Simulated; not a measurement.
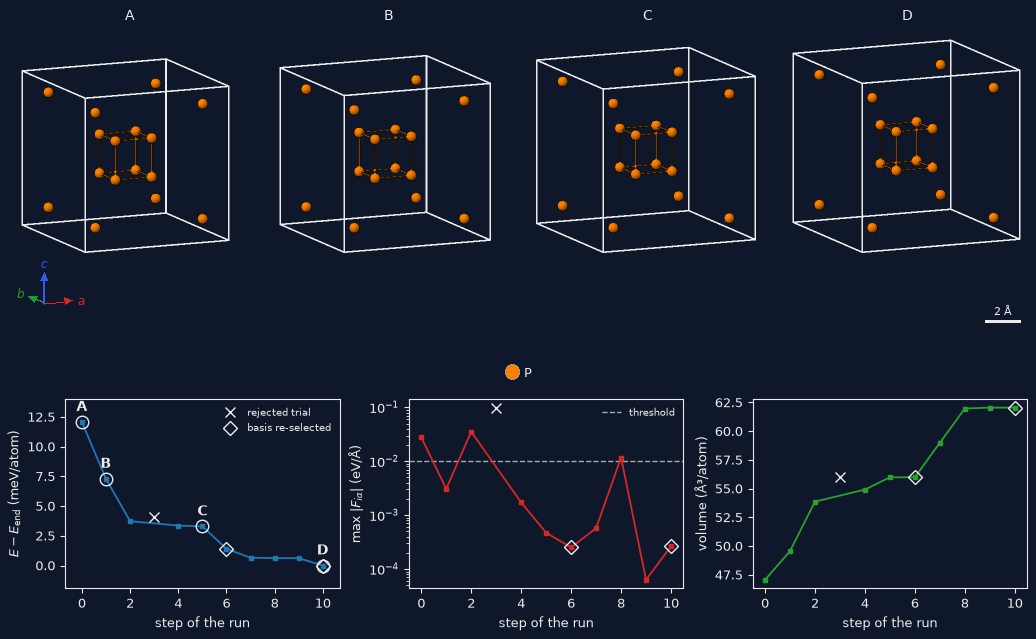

Frames of a relaxation of a crystal of P (a generated structure, set up in Im-3m), marked on the history of the run. The picture is a ball-and-stick view of the conventional cell (2 times the calculation's cell), seen slightly off an axis. Lengths and directions refer to the drawn axes.

These are results of an electronic-structure code, DFT PBE, scalar-relativistic, plane waves, PAW, not measurements.

Input
```yaml
crystal:
  lattice:
    - [-4.5486695537, 4.5486695537, 4.5486695537]
    - [4.5486695537, -4.5486695537, 4.5486695537]
    - [4.5486695537, 4.5486695537, -4.5486695537]
  atoms:
    - { symbol: P, position: [0.252987501, 0.0, 0.0] }
    - { symbol: P, position: [0.747012499, 0.747012499, 0.747012499] }
    - { symbol: P, position: [0.0, 0.252987501, 0.0] }
    - { symbol: P, position: [0.0, 0.0, 0.252987501] }
    - { symbol: P, position: [0.0, 0.747012499, 0.0] }
    - { symbol: P, position: [0.252987501, 0.252987501, 0.252987501] }
    - { symbol: P, position: [0.747012499, 0.0, 0.0] }
    - { symbol: P, position: [0.0, 0.0, 0.747012499] }
basis:
  ecutwfc: 420
kpoints:
  mp_grid: { grid: [6, 6, 6] }
hamiltonian:
  xc: pbe
scf:
  occupations: { method: gaussian, width: 0.02 }
output:
  forces: true
  stress: true
  eigenvalues: true
  write_density: true
  write_potential: true
  elf: true
  volumetric_format: npy
relax:
  adjacent_minimum: "off"
  f_tol: 0.01
  max_steps: 80
  cell: { stress_tol: 0.05 }
```

Run as
```bash
dft run input.yaml --threads 1 --pin off --max-ram 2048MiB --backend cpu --events-out ev --progress --plain --runs-dir out
```

Q: What happens along the run?

A: Over 7 accepted moves (10 points after the start) the energy falls by 12.1 meV per atom. The largest force component goes from 0.028 to 0.00026 eV/Å. The pressure goes from 0.29 to 0.01 GPa. The line search rejected the trial step at point 3 of the run, counted from 0. At 2 points the geometry stayed and the basis and grid were re-selected for the new cell (energy shift of 1.9 meV per atom at most each time). The largest moves relative to the cell, 0.19 Å, are those of 8 atoms (P1, P2, P3, P4 and others). P8 goes along [1 1 −1]. Cell: a = b = c 9.097 → 9.976 Å (+9.7 %). Volume +31.9 %. The space group stays Im-3m (No. 229). Energy changes below include the shifts from bases selected anew. From step 0 to 1: P atoms move most (0.04 Å), volume +5.3 %, energy −4.8 meV per atom. From step 1 to 5: P atoms move most (0.08 Å), volume +13.0 %, energy −4.0 meV per atom. From step 5 to 10: P atoms move most (0.07 Å), volume +10.8 %, energy −3.3 meV per atom.

```
step  E − E(0), meV/atom  largest force component, eV/Å  pressure, GPa  volume, Å³/atom                      note
   0                0.00                         0.0278           0.29           47.057                          
   1               -4.79                         0.0031           0.25           49.562                          
   2               -8.34                         0.0354           0.18           53.864                          
   3               -7.97                         0.0987          -0.32           56.031                  rejected
   4               -8.71                         0.0017           0.03           54.917                          
   5               -8.78                         0.0005           0.00           55.985                          
   6              -10.67                         0.0003           0.07           55.985  same geometry, new basis
   7              -11.42                         0.0006           0.03           58.989                          
   8              -11.45                         0.0117           0.04           61.969                          
   9              -11.45                         0.0001           0.00           62.050                          
  10              -12.07                         0.0003           0.01           62.050  same geometry, new basis
```

Time and hardware: the PBE cell relaxation behind this (8 atoms in its input) took 2.4 min on one thread of Intel Xeon Platinum 8375C (Ice Lake), with a peak memory of 0.7 GiB. The host was shared, so the time is rough. The program was a development build.
